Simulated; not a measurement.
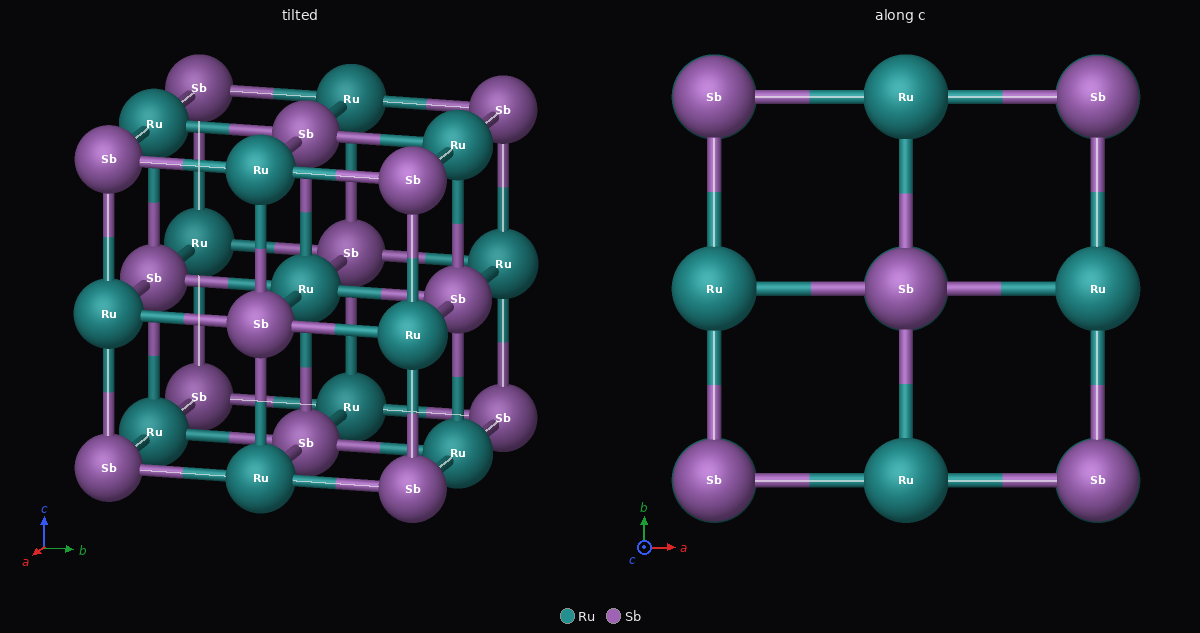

A ball-and-stick picture of a crystal structure, seen slightly off an axis and along the c axis. Atoms at the boundary of the conventional unit cell (the box) are drawn once for each face, edge or corner they touch.

SbRu, rock salt (NaCl type), space group Fm-3m (No. 225), a = 5.385 Å, b = 5.385 Å, c = 5.385 Å, α = 90.00°, β = 90.00°, γ = 90.00°. The structure comes from a structure type filled with these elements by a generator (whether the compound takes this form wasn't checked). Earlier steps of the study, as a rule a relaxation of our own, may have changed the cell and positions, so they can lie some per cent off the listed ones. The program was used for an electronic-structure calculation on it.

This one geometry was computed with an electronic-structure code (DFT, plane waves, PAW) at five levels of theory: LDA, PBE, PBE with spin-orbit coupling, PBEsol and r2SCAN.

Which level gives the highest pressure at this volume, and what does that say about its equilibrium volume?

Highest: PBE (0.1 GPa) and PBE with spin-orbit coupling (0.3 GPa), which points to the largest equilibrium volume. Lowest, with the smallest volume: LDA (-8.6 GPa). Levels within 0.5 GPa of each other can't be told apart.

How does the band gap change with the level of theory?

All levels give a metal.

Collect the results in a table.

| level | cutoff (eV) | k-mesh of the run's cell | gap (eV) | pressure (GPa) |
| --- | --- | --- | --- | --- |
| LDA | 420 | 12×12×12 | metal | -8.6 |
| PBE | 420 | 12×12×12 | metal | 0.1 |
| PBE with spin-orbit coupling | 420 | 12×12×12 | metal | 0.3 |
| PBEsol | 420 | 12×12×12 | metal | -5.6 |
| r2SCAN | 500 | 12×12×12 | metal | -2.5 |

Gaps are taken on the k-mesh, the band path or extra points of each run.

Wall-clock times with 2 atoms in the input: PBE single point, 1.7 s; LDA single point, 2.1 s; PBEsol single point, 2.1 s; r2SCAN single point, 5 s; PBE single point with spin-orbit coupling, 17 s. They ran on 2 threads of Arm Neoverse V1. Launch command: `dft run input.yaml --threads 2 --pin off --max-ram 2662MiB --backend cpu --events-out ev --progress --plain --runs-dir out`. This isn't a like-for-like benchmark. The hosts were shared with other jobs. The program was a development build.
